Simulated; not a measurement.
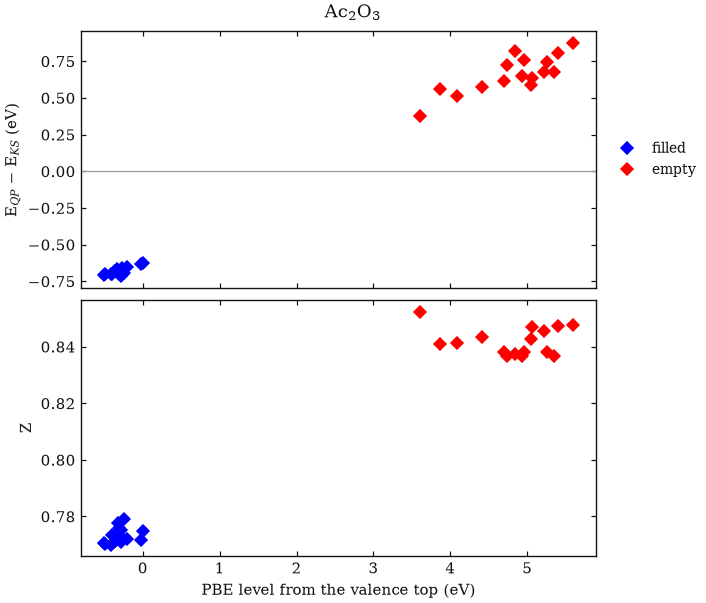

Quasiparticle corrections against the Kohn-Sham levels, at the k points for which they were computed, with the renormalisation factor Z below. System: Ac2O3, space group P-3m1 (No. 164), 5 atoms in the cell, La2O3 type. G0W0 on DFT PBE, scalar-relativistic, plane waves, PAW, Godby-Needs plasmon pole, no spin polarisation, 4×4×2 k mesh, 600 eV cutoff.

The gap on the mesh goes from 3.61 eV in PBE to 4.61 eV, an opening of 1.00 eV. The valence top moves by −0.63 eV and the conduction bottom by +0.38 eV. A rigid shift does only roughly: within 3 eV of the edges the corrections spread by 0.1 eV among the filled and 0.5 eV among the empty levels. Z is 0.77 at the valence top and 0.85 at the conduction bottom.

These values hold for 341 empty bands and a screening cutoff of 140 eV on this mesh, not for the basis limit. Spin-orbit coupling is left out, which matters for Ac.

Run time: the run behind this (5 atoms in its input) took 48 s (wall time) on 8 threads of Arm Neoverse V1, with a peak memory of 2.4 GiB. The host was shared, and the program was a development build.
